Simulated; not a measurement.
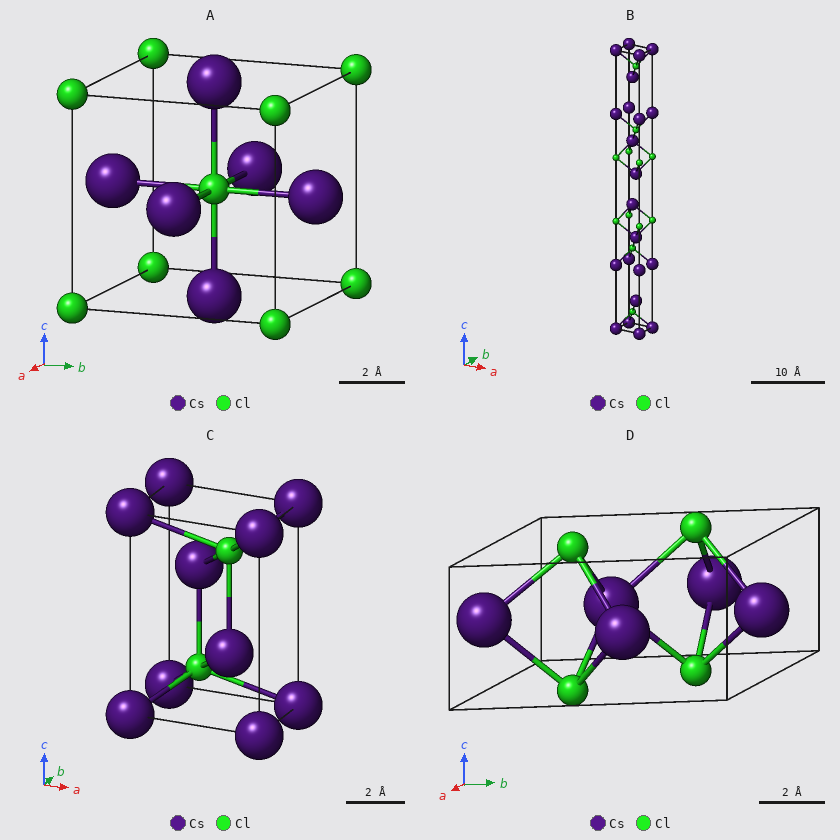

Four structures of Cs3Cl2, each relaxed to rest (conventional cells in solid outline, small ones repeated, each panel with its own scale). Method: DFT PBE, scalar-relativistic, plane waves, PAW, without spin polarisation.

> Give the type and space group of each panel.

A: 5 atoms a cell on a primitive cubic lattice, Pm-3m; B: 15 atoms a cell on a rhombohedral (trigonal R) lattice, R-3m; C: 5 atoms a cell on a primitive hexagonal lattice, P-3m1; D: 5 atoms a cell on a primitive hexagonal lattice, P-62m.

> Which of these is lowest in energy, and how far above it do the others lie?

B, then D (+42 meV/atom), C (+109 meV/atom) and A (+279 meV/atom), energies at zero smearing.

> Collect the results in a table.

| panel | structure | E − E(lowest) (meV/atom) | volume (Å³/atom) | gap (eV) |
| --- | --- | --- | --- | --- |
| B | R-3m | 0 | 57.4 | metal |
| D | P-62m | 42 | 59.2 | metal |
| C | P-3m1 | 109 | 47.1 | metal |
| A | Pm-3m | 279 | 62.6 | metal |

Some of these may be structure types tried for this composition rather than known phases, and the most stable form need not be among them. Gaps are taken on the k-mesh, the band path or extra points of each run.

Cost: 4 timed runs behind this (PBE cell relaxation; inputs of 5 atoms) took 29 s to 5.6 min of wall time each, on one thread of various Arm Neoverse and Intel Xeon processors. Launch command of the longest: `dft run input.yaml --threads 1 --pin off --max-ram 2560MiB --backend cpu --events-out ev --progress --plain --runs-dir out`. The hosts were shared, so the times are rough. The program was a development build.
